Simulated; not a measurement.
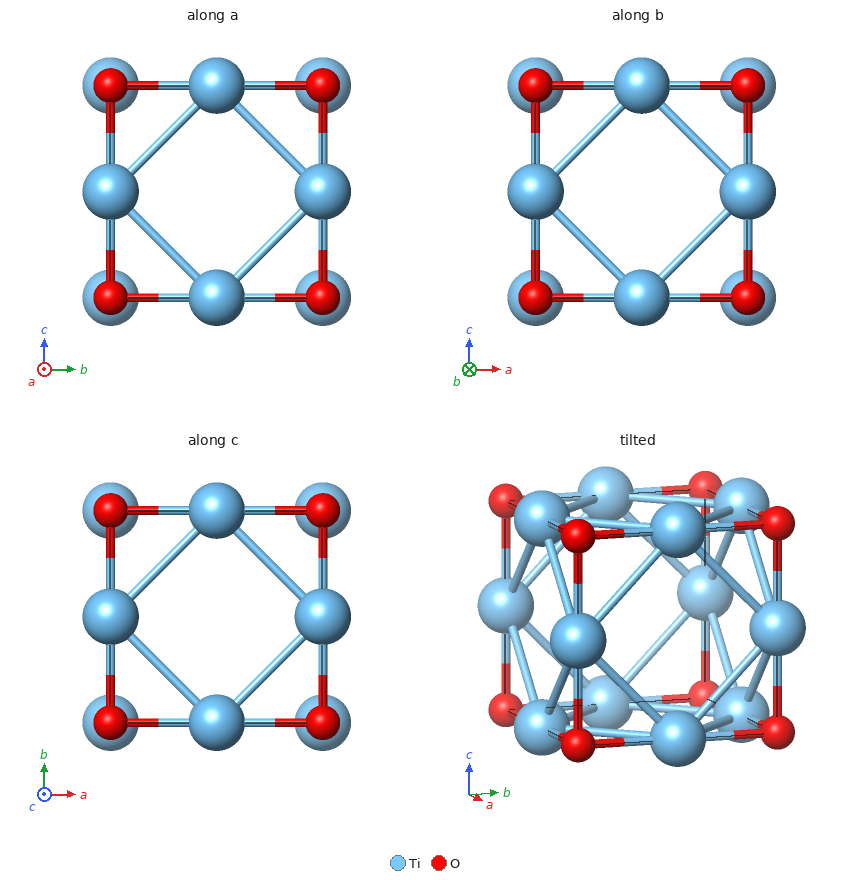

Drawn in the ball-and-stick manner and seen along the a axis, along the b axis, along the c axis and slightly off an axis. Atoms at the boundary of the conventional unit cell (the box) are drawn once for each face, edge or corner they touch.

Lattice parameters: a = 4.063 Å, b = 4.063 Å, c = 4.063 Å, α = 90.00°, β = 90.00°, γ = 90.00°.

Question: Convert the drawing into a table of Wyckoff sites.

Answer: Space group Pm-3m (No. 221).
| atom | site | x | y | z |
| --- | --- | --- | --- | --- |
| Ti | 3d | 0.5000 | 0.0000 | 0.0000 |
| O | 1a | 0.0000 | 0.0000 | 0.0000 |

The structure was taken from a structure type filled with these elements by a generator (whether the compound takes this form wasn't checked). This is the structure after a relaxation with DFT PBE, scalar-relativistic, plane waves, PAW.

Cost: the PBE cell relaxation behind this (4 atoms in its input) needed 30 s (wall time) on one thread of Intel Xeon Platinum 8488C (Sapphire Rapids), with a peak memory of 0.46 GiB. The host was shared, so the time is rough. The program was a development build.
